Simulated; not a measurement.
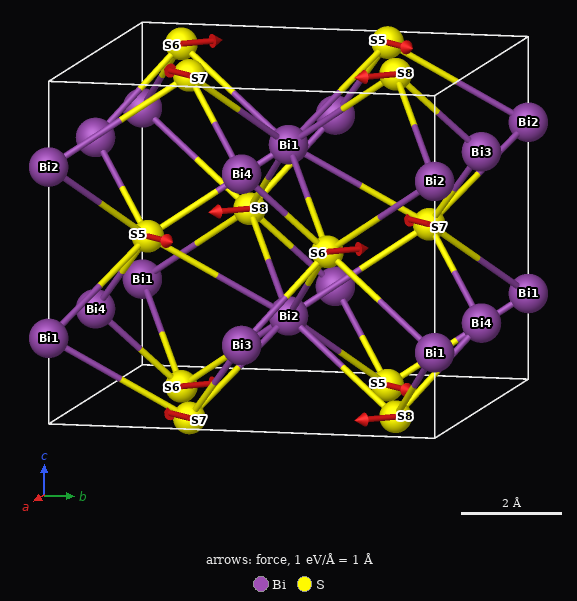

Starting geometry of a crystal of BiS (a generated structure, set up in I4/mcm) with the computed forces as red arrows. A ball-and-stick model of the conventional cell (2 times the calculation's cell), seen slightly off an axis. Lengths and directions refer to the drawn axes.

The start is a swapped structure.

Level of theory: DFT, PAW plane waves, PBE.

Input
```yaml
crystal:
  lattice:
    - [-3.982927, 3.982927, 3.47637]
    - [3.982927, -3.982927, 3.47637]
    - [3.982927, 3.982927, -3.47637]
  atoms:
    - { symbol: Bi, position: [0.25, 0.25, 0.0] }
    - { symbol: Bi, position: [0.75, 0.75, 0.0] }
    - { symbol: Bi, position: [0.75, 0.25, 0.5] }
    - { symbol: Bi, position: [0.25, 0.75, 0.5] }
    - { symbol: S, position: [0.679, 0.179, 0.858] }
    - { symbol: S, position: [0.179, 0.321, 0.5] }
    - { symbol: S, position: [0.321, 0.821, 0.142] }
    - { symbol: S, position: [0.821, 0.679, 0.5] }
  symmetry: { tolerance: 0.0003 }
kpoints:
  mp_grid: { grid: [6, 6, 6], shift: [0, 0, 0] }
magnetization:
  spin_polarized: false
scf:
  occupations: { method: fermi_dirac }
  lower_state_search: "off"
hamiltonian:
  pseudopotentials: { kind: paw }
  xc: pbe
basis:
  ecutwfc: 420
  fft_grid_basis: typed
relax:
  max_steps: 60
  cell: { p_target: 5.0 }
output:
  forces: true
  stress: true
  eigenvalues: true
  bader: true
  populations: true
  elf: true
  write_potential: true
  volumetric_format: npy
  dos:
    e_range: [-12, 8]
    de: 0.05
    projected: { site_lists: { Bi: [Bi], S: [S] } }
checkpoint:
  read: saved_state
```

Launched with:
```bash
dft run input.yaml --threads 2 --pin off --max-ram 3584MiB --backend cpu --events-out ev --progress --plain --runs-dir out
```

> Is this structure relaxed? If not, where do the atoms go?

It isn't relaxed: the largest force vector, on S atoms, is 0.97 eV/Å. The atoms end up moving mostly along the starting forces (cosine between the two patterns 1.00). After 7 accepted moves (8 points after the start) the energy has fallen by 0.803 eV per cell of the calculation. With the target pressure of 5 GPa, the enthalpy E + pV changes by −2.278 eV per cell of the calculation. The largest force component goes from 0.69 to 0.00011 eV/Å. The pressure goes from 2.01 to 4.98 GPa. At 1 point the geometry stayed and the basis and grid were re-selected for the new cell (energy shift of 5.1 meV per cell of the calculation at most each time). The largest moves relative to the cell, 0.71 Å, are those of S5, S6, S7 and S8. S6 goes along [−1 1 0]. Bi stays in place. Cell: a = b 7.966 → 7.025 Å (−11.8 %), c 6.953 → 7.024 Å (+1.0 %). Volume −21.4 %. Some distances before and after: Bi3–S5 4.012 → 3.042 Å, Bi3–S5 (another image) 2.662 → 3.042 Å, Bi1–S5 3.405 → 3.042 Å. New near contacts form: Bi3–S5 (4.01 → 3.04 Å), Bi3–S6 (4.01 → 3.04 Å), Bi3–S7 (4.01 → 3.04 Å), Bi3–S8 (4.01 → 3.04 Å). Bond angles that change, for instance: S5–Bi3–S7 98.5° → 109.5°, Bi3–S7–Bi4 81.5° → 70.5°, S5–Bi3–S6 115.2° → 109.5°. The space group (tolerance 0.01 Å) goes from I4/mcm (No. 140) to Pm-3m (No. 221).

Time and hardware: the run behind this (8 atoms in its input) took 2.1 min of wall time on 2 threads of Intel Xeon Platinum 8375C (Ice Lake), with a peak memory of 0.74 GiB. The host was shared, and the program was a development build.
